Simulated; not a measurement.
## Sr: one change and its effect

System: Sr (4 atoms in the cell).
Method of the first run: DFT PBE, scalar-relativistic, plane waves, PAW, no spin polarisation.

The structure was made by a generator, so it may or may not be a known phase. Text and figures count atoms from 1; the logs count them from 0 in places.

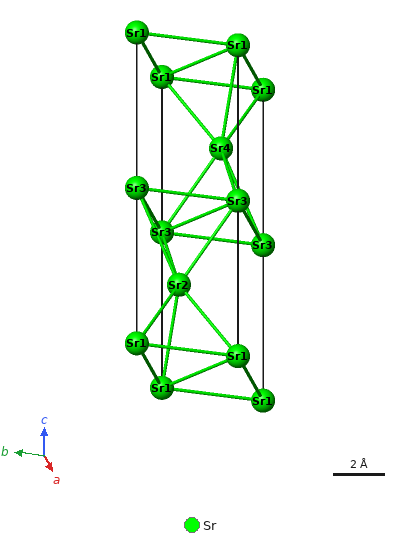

Figure 1. The starting structure (ball-and-stick view of the cell of the calculation, seen at an oblique angle; atoms are numbered from 1 in the order of the input). An atom can appear more than once, as a periodic image. Near neighbours in the periodic cell (some may lie outside the picture): Sr has 12 Sr at 4.13 to 4.14 Å.

### The input, the first run
```yaml
crystal:
  lattice:
    - [4.1323895565, 0.0, 0.0]
    - [-2.0661947782, 3.5787543342, 0.0]
    - [0.0, 0.0, 13.5442225123]
  atoms:
    - { symbol: Sr, position: [0.0, 0.0, 0.0] }
    - { symbol: Sr, position: [0.3333333333, 0.6666666667, 0.25] }
    - { symbol: Sr, position: [0.0, 0.0, 0.5] }
    - { symbol: Sr, position: [0.6666666667, 0.3333333333, 0.75] }
basis:
  ecutwfc: 420
kpoints:
  mp_grid: { grid: [12, 12, 4] }
hamiltonian:
  xc: pbe
scf:
  occupations: { method: gaussian, width: 0.1 }
output:
  forces: true
  stress: true
  eigenvalues: true
relax:
  adjacent_minimum: "off"
  f_tol: 0.01
  max_steps: 30
  cell: { stress_tol: 0.1, fix: [volume] }
```

Command:
```bash
dft run input.yaml --threads 1 --pin off --max-ram 2560MiB --backend cpu --events-out ev --progress --plain --runs-dir out
```

Hardware: 1 thread of Intel Xeon @ 2.70GHz, 189 GiB of memory available, shared host.

### Output, shortened to warnings, some set-up lines, iterations and results (the first run)
```
Basis set: ecut = 420 eV, 3885 PW (Γ), exchange–correlation on 60×60×192 points (8 copies of the dense FFT grid, shifted against one another)
Symmetry: 24 space group operations
k-points: 57 of 576
Initial density: superposition of atomic densities (neutral atoms: chi_scale 0, normalization atom), corrected by the library's trained network
[...]
SCF iter   1: F=—  HF=-14176.815090 eV  |F-HF|=—  |Δ(HF+E_count)|=         —  Δρ=1.60e-3  dr2=1.04e-2  ethr=1.77e-3  ⟨swp⟩=9.9  Hψ=16386  notcnv=0
SCF iter   2: F=—  HF=-14176.816289 eV  |F-HF|=—  |Δ(HF+E_count)|=   1.20e-3  Δρ=1.10e-3  dr2=5.51e-3  ethr=2.59e-5  ⟨swp⟩=2.5  Hψ=2822  notcnv=0
SCF iter   3: F=—  HF=-14176.815821 eV  |F-HF|=—  |Δ(HF+E_count)|=   4.68e-4  Δρ=3.41e-4  dr2=4.21e-4  ethr=1.38e-5  ⟨swp⟩=1.0  Hψ=1518  notcnv=0
SCF iter   4: F=—  HF=-14176.815731 eV  |F-HF|=—  |Δ(HF+E_count)|=   9.00e-5  Δρ=1.45e-4  dr2=1.66e-5  ethr=1.05e-6  ⟨swp⟩=1.9  Hψ=1652  notcnv=0
SCF iter   5: F=—  HF=-14176.815874 eV  |F-HF|=—  |Δ(HF+E_count)|=   1.43e-4  Δρ=1.77e-5  dr2=6.40e-7  ethr=4.15e-8  ⟨swp⟩=3.1  Hψ=2793  notcnv=0
SCF iter   6: F=-14176.815874 eV  HF=-14176.815874 eV  |F-HF|=1.84e-8  |Δ(HF+E_count)|=   1.23e-7  Δρ=5.28e-6  dr2=7.19e-8  ethr=2.50e-10  ⟨swp⟩=10.3  Hψ=8263  notcnv=0
SCF 1 converged in 6 iterations: F = -14176.815874 eV  dr2 = 7.19e-8
relax step   1: F+E_penalty+E_count = -14176.81587420 eV  Δ(F+E_penalty+E_count) = +0.000e0 eV  max|allowed force component| = 7.401e-17 eV/Å  Δτ_max = 0.0000 Å  P = +1.273 …
SCF iter   1: F=—  HF=-14176.815739 eV  |F-HF|=—  |Δ(HF+E_count)|=         —  Δρ=5.28e-6  dr2=7.48e-8  ethr=2.36e-7  ⟨swp⟩=4.5  Hψ=14857  notcnv=0
SCF iter   2: F=—  HF=-14176.815874 eV  |F-HF|=—  |Δ(HF+E_count)|=   1.36e-4  Δρ=3.52e-6  dr2=3.51e-8  ethr=1.87e-10  ⟨swp⟩=3.0  Hψ=3222  notcnv=0
SCF iter   3: F=—  HF=-14176.815874 eV  |F-HF|=—  |Δ(HF+E_count)|=   3.01e-9  Δρ=6.45e-7  dr2=6.62e-10  ethr=8.77e-11  ⟨swp⟩=2.8  Hψ=2575  notcnv=0
SCF iter   4: F=-14176.815874 eV  HF=-14176.815874 eV  |F-HF|=2.55e-11  |Δ(HF+E_count)|=  1.40e-10  Δρ=2.23e-7  dr2=7.06e-11  ethr=1.00e-12  ⟨swp⟩=8.1  Hψ=7155  notcnv=0
SCF 2 converged in 4 iterations: F = -14176.815874 eV  dr2 = 7.06e-11
relax step   2: F+E_penalty+E_count = -14176.81587421 eV  Δ(F+E_penalty+E_count) = -9.682e-9 eV  max|allowed force component| = 3.469e-17 eV/Å  Δτ_max = 0.0000 Å  P = +1.273 …
basis re-selected at this cell: Δ(F+E_penalty+E_count) = -9.682e-9 eV, ΔP = +0.000 GPa vs the last step (what re-selecting the basis moved, of the pressure what is left beyond the Pulay correction that the steps carried, after the strain that the cell walked since its last selection, with what the …
SCF converged after 4 iterations
Free energy (F): -14176.815874 eV
Harris-Foulkes:  -14176.815874 eV  (|F-HF|=2.55e-11)
Internal energy: -14176.792902 eV  (E = F + TS)
E sigma→0 (E₀):  -14176.804388 eV
Entropy (-TS):   -0.022972 eV (-5.743 meV/atom)
Fermi energy:    5.771688 eV
--- Per-component energies (eV) ---
  E_band       = -512.541349
  E_kinetic    = 969.342683
  E_local      = -2979.824101  (includes V_loc(G=0)·N_el)
  E_nonlocal   = 811.740584
  E_hartree    = 744.132328
  E_xc         = -686.575750
  E_vxc        = -639.253615  (∫ρ·V_xc dr)
  E_paw        = -10778.928516  (= ΣΔE_a)
  E_vpaw       = -162.811705  (= ΣTr[D̂ρ^β])
  E_aug_tail   = -0.000005  (compensation charges beyond the density's cutoff)
  E_ewald      = -2256.680125
  E_smearing   = -0.022972  (= −TS)
  E_closure    = -0.000000  (closes the sum)
  Σ components = -14176.815874   (vs F -14176.815874, Δ=0.00e0)
--- Forces (eV/Å), atoms counted from 1 ---
  atom   1  Sr     0.00000000     0.00000000     0.00000000
  atom   2  Sr    -0.00000000     0.00000000     0.00000000
  atom   3  Sr    -0.00000000     0.00000000     0.00000000
  atom   4  Sr     0.00000000     0.00000000     0.00000000
  max |Σ_I F_I| component: 9.25e-18 eV/Å
--- Stress (GPa, compression-positive) ---
        1.279185      -0.000000       0.000000
        0.000000       1.279185       0.000000
        0.000000       0.000000       1.261968
  P = ⅓ Tr σ = 1.2734 GPa (12.734 kbar)
--- Relaxed structure (1 steps of the walk, 1 accepted, 1 SCFs on fresh bases) ---
  F+E_penalty+E_count = -14176.81587421 eV   max|allowed force component| = 3.469e-17 eV/Å   (the final SCF, on the basis selected at the relaxed cell)
  cell:  # Å, volume = 200.3029 Å³
    - [4.13238955646391, -2.8867407878984568e-11, 0.0]
    - [-2.0661947782069547, 3.5787543342456885, 0.0]
    - [0.0, 0.0, 13.5442225123]
  atoms:
    - { symbol: Sr, position: [0.0, 0.0, 0.0] }
    - { symbol: Sr, position: [0.33333333333333326, 0.6666666666666667, 0.25] }
    - { symbol: Sr, position: [0.0, 0.0, 0.5] }
[...]
```

For the second run the input was changed thus:
```diff
+  mixing: { algorithm: broyden, beta: 1.0, ndim: 1, preconditioner: none }
+  max_iter: 60
```

Predict how the results change.

Both reach the same energy, so the change doesn't alter the result. The SCF takes 19 iterations over all geometry steps against 10.

### Output, shortened to warnings, some set-up lines, iterations and results (the second run)
```
Basis set: ecut = 420 eV, 3885 PW (Γ), exchange–correlation on 60×60×192 points (8 copies of the dense FFT grid, shifted against one another)
Symmetry: 24 space group operations
k-points: 57 of 576
Initial density: superposition of atomic densities (neutral atoms: chi_scale 0, normalization atom), corrected by the library's trained network
[...]
SCF iter   1: F=—  HF=-14176.815058 eV  |F-HF|=—  |Δ(HF+E_count)|=         —  Δρ=1.60e-3  dr2=1.04e-2  ethr=1.77e-3  ⟨swp⟩=9.9  Hψ=16386  notcnv=0
SCF iter   2: F=—  HF=-14176.816097 eV  |F-HF|=—  |Δ(HF+E_count)|=   1.04e-3  Δρ=5.44e-4  dr2=1.05e-3  ethr=2.59e-5  ⟨swp⟩=2.7  Hψ=3068  notcnv=0  κ⁻¹=1.0e0(r=1)
SCF iter   3: F=—  HF=-14176.815803 eV  |F-HF|=—  |Δ(HF+E_count)|=   2.93e-4  Δρ=2.31e-4  dr2=4.06e-4  ethr=2.62e-6  ⟨swp⟩=2.0  Hψ=2566  notcnv=0  κ⁻¹=1.0e0(r=1)
SCF iter   4: F=—  HF=-14176.815954 eV  |F-HF|=—  |Δ(HF+E_count)|=   1.50e-4  Δρ=2.71e-4  dr2=1.31e-3  ethr=1.02e-6  ⟨swp⟩=2.9  Hψ=2824  notcnv=0  κ⁻¹=1.0e0(r=1)
SCF iter   5: F=—  HF=-14176.815722 eV  |F-HF|=—  |Δ(HF+E_count)|=   2.32e-4  Δρ=7.72e-5  dr2=1.31e-5  ethr=1.02e-6  ⟨swp⟩=2.0  Hψ=1804  notcnv=0  κ⁻¹=1.0e0(r=1)
[... 13 lines ...]
SCF iter   5: F=—  HF=-14176.815874 eV  |F-HF|=—  |Δ(HF+E_count)|=  5.93e-10  Δρ=4.02e-7  dr2=1.28e-9  ethr=6.71e-12  ⟨swp⟩=2.0  Hψ=2742  notcnv=0  κ⁻¹=1.0e0(r=1)
SCF iter   6: F=—  HF=-14176.815874 eV  |F-HF|=—  |Δ(HF+E_count)|=   2.26e-9  Δρ=8.73e-7  dr2=1.41e-8  ethr=3.20e-12  ⟨swp⟩=3.0  Hψ=2913  notcnv=0  κ⁻¹=1.0e0(r=1)
SCF iter   7: F=-14176.815874 eV  HF=-14176.815874 eV  |F-HF|=4.55e-11  |Δ(HF+E_count)|=   2.55e-9  Δρ=1.49e-7  dr2=5.39e-11  ethr=1.00e-12  ⟨swp⟩=5.2  Hψ=7970  notcnv=0
SCF 2 converged in 7 iterations: F = -14176.815874 eV  dr2 = 5.39e-11
relax step   2: F+E_penalty+E_count = -14176.81587421 eV  Δ(F+E_penalty+E_count) = -7.962e-9 eV  max|allowed force component| = 3.469e-17 eV/Å  Δτ_max = 0.0000 Å  P = +1.273 …
basis re-selected at this cell: Δ(F+E_penalty+E_count) = -7.962e-9 eV, ΔP = +0.000 GPa vs the last step (what re-selecting the basis moved, of the pressure what is left beyond the Pulay correction that the steps carried, after the strain that the cell walked since its last selection, with what the …
SCF converged after 7 iterations
Stability not checked: this state was not tested for a lower state beside it, because the mixer in use, unlike msr1, does not test its closes by its own steps (another_mixer; see scf.mixing.algorithm and scf.lower_state_search)
Free energy (F): -14176.815874 eV
Harris-Foulkes:  -14176.815874 eV  (|F-HF|=4.55e-11)
Internal energy: -14176.792902 eV  (E = F + TS)
E sigma→0 (E₀):  -14176.804388 eV
Entropy (-TS):   -0.022972 eV (-5.743 meV/atom)
Fermi energy:    5.771687 eV
--- Per-component energies (eV) ---
  E_band       = -512.541258
  E_kinetic    = 969.342626
  E_local      = -2979.823953  (includes V_loc(G=0)·N_el)
  E_nonlocal   = 811.740532
  E_hartree    = 744.132263
  E_xc         = -686.575734
  E_vxc        = -639.253597  (∫ρ·V_xc dr)
  E_paw        = -10778.928507  (= ΣΔE_a)
  E_vpaw       = -162.811696  (= ΣTr[D̂ρ^β])
  E_aug_tail   = -0.000005  (compensation charges beyond the density's cutoff)
  E_ewald      = -2256.680125
  E_smearing   = -0.022972  (= −TS)
  E_closure    = 0.000000  (closes the sum)
  Σ components = -14176.815874   (vs F -14176.815874, Δ=0.00e0)
--- Forces (eV/Å), atoms counted from 1 ---
  atom   1  Sr     0.00000000    -0.00000000    -0.00000000
  atom   2  Sr    -0.00000000     0.00000000     0.00000000
  atom   3  Sr     0.00000000     0.00000000    -0.00000000
  atom   4  Sr     0.00000000    -0.00000000     0.00000000
  max |Σ_I F_I| component: 9.25e-18 eV/Å
--- Stress (GPa, compression-positive) ---
        1.279188      -0.000000       0.000000
        0.000000       1.279188       0.000000
        0.000000       0.000000       1.261969
  P = ⅓ Tr σ = 1.2734 GPa (12.734 kbar)
--- Relaxed structure (1 steps of the walk, 1 accepted, 1 SCFs on fresh bases) ---
  F+E_penalty+E_count = -14176.81587421 eV   max|allowed force component| = 3.469e-17 eV/Å   (the final SCF, on the basis selected at the relaxed cell)
  cell:  # Å, volume = 200.3029 Å³
    - [4.13238955646391, -2.8867407878984568e-11, 0.0]
[...]
```

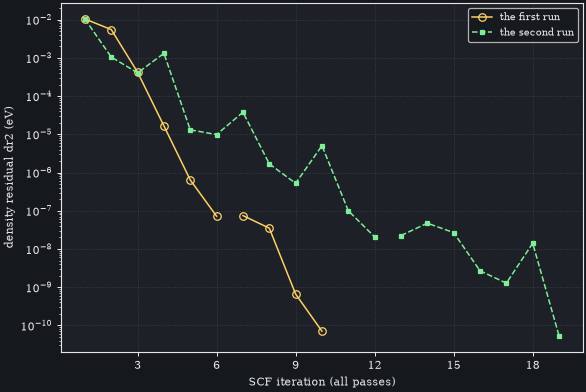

Figure 2. Convergence of the two runs: density residual dr2 against the SCF iteration. A break in a curve parts two SCF passes. The first run takes 10 iterations in all, and the second run takes 19.

### The two runs side by side

| quantity | the first run | the second run |
| --- | --- | --- |
| outcome | converged | converged |
| free energy per atom (eV) | −3544.2040 | −3544.2040 |
| energy per atom, smearing taken to zero (eV) | −3544.2011 | −3544.2011 |
| gap on the mesh (eV) | 0.00 | 0.00 |
| pressure (GPa) | 1.27 | 1.27 |
| largest force (eV/Å) | 0.000 | 0.000 |
| SCF iterations | 10 | 19 |
| irreducible k-points | 57 | 57 |
| wall time (shared host) | 28 s | 37 s |

For the second run: A setting was made wrong on purpose: mixing far too strong (`scf.mixing`). It hardly changed the energy here: the run converged to that of the sound run within 1 meV per atom.
